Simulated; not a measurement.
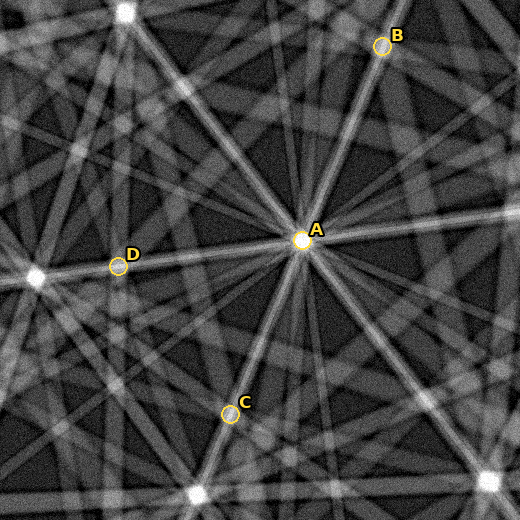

Simulated Kikuchi (electron backscatter) pattern at 20 kV: kinematic bands of width 2θ(Bragg) in gnomonic projection, seen from the camera side; the frame spans ±37° from its centre. Crystal: AcCl₃, space group P6_3/m (No. 176), a = 7.70 Å, c = 4.55 Å (hexagonal axes). Structure: the geometry relaxed at fixed volume with DFT PBE, spin-orbit coupling, plane waves, PAW.

```cif
data_structure
_symmetry_space_group_name_H-M 'P6_3/m'
_symmetry_Int_Tables_number 176
_cell_length_a 7.7039
_cell_length_b 7.7039
_cell_length_c 4.5504
_cell_angle_alpha 90.000
_cell_angle_beta 90.000
_cell_angle_gamma 120.000
_cell_volume 233.89
loop_
_atom_site_label
_atom_site_type_symbol
_atom_site_symmetry_multiplicity
_atom_site_Wyckoff_symbol
_atom_site_fract_x
_atom_site_fract_y
_atom_site_fract_z
_atom_site_occupancy
Ac1 Ac 2 c 0.33333 0.66667 0.25000 1
Cl1 Cl 6 h 0.38977 0.30363 0.25000 1
```

Pole A is [001] and pole B is [013].

Index the poles C and D.

Answer. C is [0-13], 29.4° from A and 58.9° from B. D is [-1-13], 29.4° from A and 50.4° from B.

Which band joins A and B, and how wide is it?

Answer. It comes from the planes common to both zones. The strongest order is 3 0 0 with d = 2.224 Å, so the band is 2θ = 2.2° wide (λ = 0.0859 Å). Other orders of the same planes (1 0 0, 2 0 0) lie on the same centre line with other widths.

Run time: the PBE fixed-volume relaxation with spin-orbit coupling behind this (8 atoms in its input) needed 46 s of wall time on 8 threads (processor not recorded). The program was a development build.
